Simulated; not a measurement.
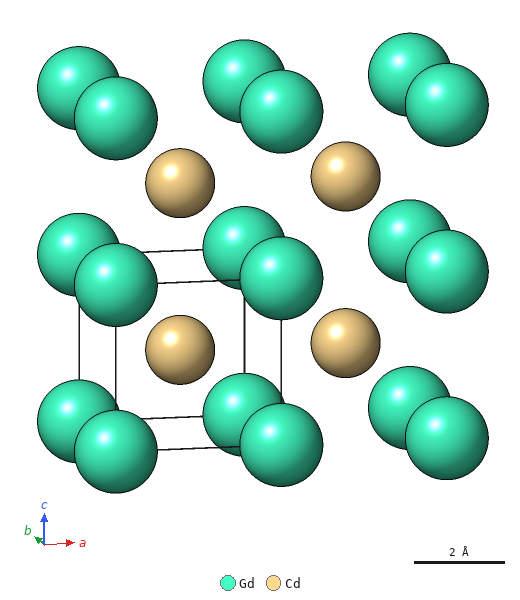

Reference structure: crystalline GdCd (built on the CsCl type). Style: spheres-only. Shown: the cell of the calculation, repeated 2 × 1 × 2 with one cell outlined, slightly off an axis.

Method: DFT PBE+U, scalar-relativistic, plane waves, PAW. Set-up: plane-wave cutoff 420 eV; k-point mesh 8 × 8 × 8; occupations gaussian; smearing width 0.05 eV; U Gd 6.0 eV; collinear spin.

The variant: The cell is strained by +1.5 % roughly along [0 2 −3], +0.4 % along [0 3 2], −1.6 % roughly along a (volume +0.3 %) and atoms are displaced by 0.13 Å relative to the cell: Cd 0.13 Å roughly along [3 −1 1], Gd 0.13 Å roughly along [−3 1 −1]. No relaxation follows.

Predict the response.

Near-neighbour distances before and after: Cd–Gd 3.278 → 3.096 to 3.515 Å. The space group (tolerance 0.01 Å) goes from Pm-3m (No. 221) to P1 (No. 1). The energy rises by 45.5 meV per atom. The pressure goes from 0.0 to 0.7 GPa. The principal stresses (compression positive) are 1.2 GPa along [0 1 1], 0.7 GPa along [1 −1 1], 0.1 GPa along [2 1 −1]. The largest forces, 0.7 eV/Å, act on Gd and Cd; on the Cd atom it points roughly along [−3 1 −1]. The forces point straight back along the displacements (cosine −1.00). The absolute magnetisation per cell goes from 7.93 to 7.89 μB (net moment 7.92 and 7.88 μB). It is metallic before and after.

The changed structure in the same view:

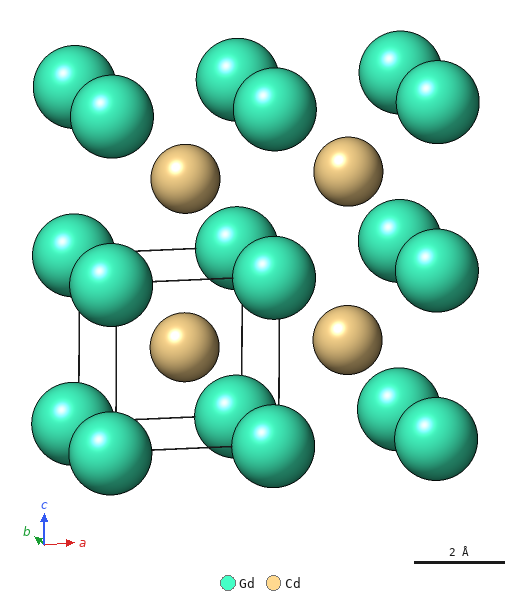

Time and hardware: of two timed runs behind this (PBE+U single point; inputs of 2 atoms), the shorter needed 5.8 s of wall time and the longer 68 s, on 2 threads of Arm Neoverse V2. Launch command: `dft run input.yaml --threads 2 --pin off --max-ram 2662MiB --backend cpu --events-out ev --progress --plain --runs-dir out`. The hosts were shared with other jobs. The program was a development build.
